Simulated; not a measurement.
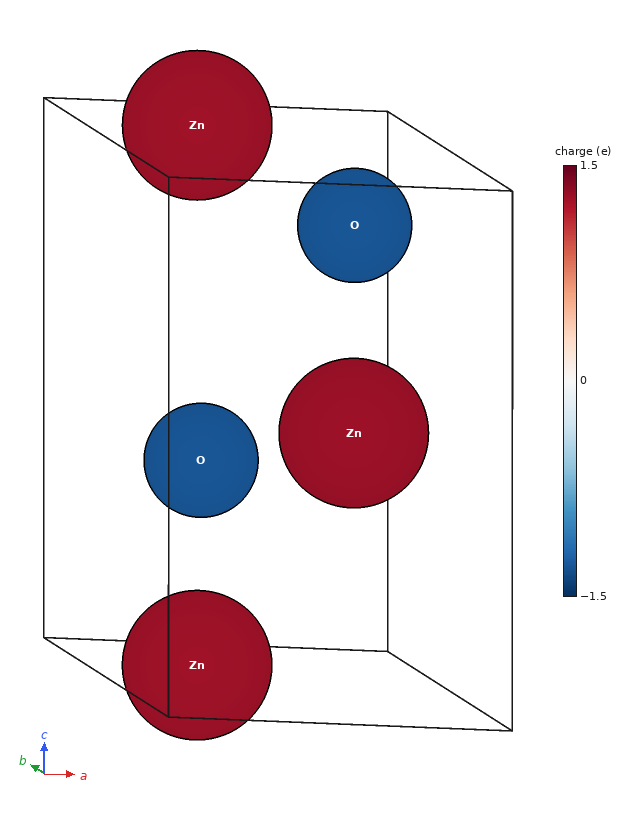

A spheres-only rendering, viewed slightly off an axis. The edges of the simulation cell are marked. The atoms of this ZnO cell are coloured by their Bader charge.

Electronic-structure method: DFT, PAW plane waves, r2SCAN. Parameters: plane waves up to 500 eV, k-points on a 6×6×4 grid, Methfessel-Paxton smearing of 0.15 eV, no spin polarisation.

What do the colours say about charge transfer?

Most positive: Zn; most negative: O. Charges: about Zn +1.3 e; O -1.3 e.

The picture shows a known structure type with the cell strained and the atoms shaken on purpose; the geometry isn't optimised. A calculation with the program used it as input.

At this level of theory the cell isn't at rest (stretched, at -7 GPa), so its distances can differ from those at equilibrium, the more so the softer the solid.

The run behind this (4 atoms in its input) took 58 s of wall time on 2 threads (processor not recorded). The program was a development build.
